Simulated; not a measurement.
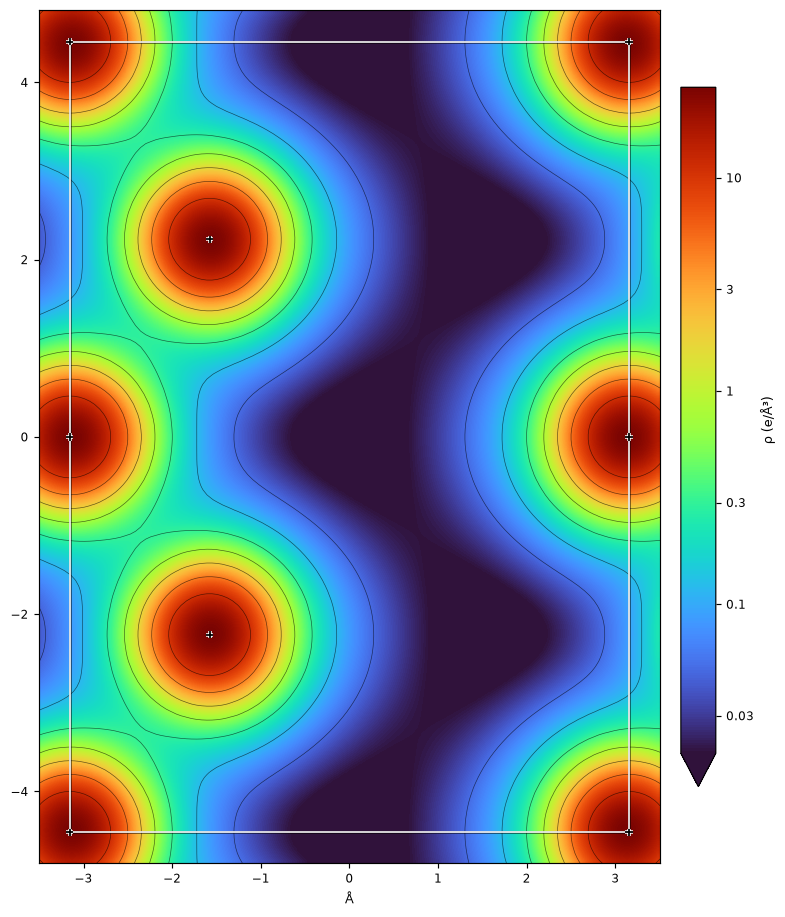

The valence charge density (pseudo) on a plane through atoms (crosses mark nuclei in the plane).

All numbers below come from DFT, LDA (PW92), plane waves (420 eV) with PAW, scalar-relativistic.

Candidates:
A. Zr, a = 3.13 Å, b = 3.13 Å, c = 10.28 Å, α = 90.00°, β = 90.00°, γ = 120.00°. Space group P6₃/mmc; set up as Zr, dhcp; a generated structure, not necessarily the stable one; a base cell at its own volume.
B. Cd, a = 6.31 Å, b = 6.31 Å, c = 6.31 Å, α = 90.00°, β = 90.00°, γ = 90.00°. Space group Fd-3m; set up as Cd, diamond; a generated structure, not necessarily the stable one.

Which candidate gave the map?

Answer. Candidate B: Cd on the (011) plane of the conventional cell, which holds Cd. Cd–Cd (2.73 Å): ρ is about 0.29 e/Å³ halfway.

Cost: of two timed runs behind this (inputs of 2 to 4 atoms), the shorter needed 3.4 s of wall time and the longer 4.8 s, on 2 threads (processor not recorded). The program was a development build.
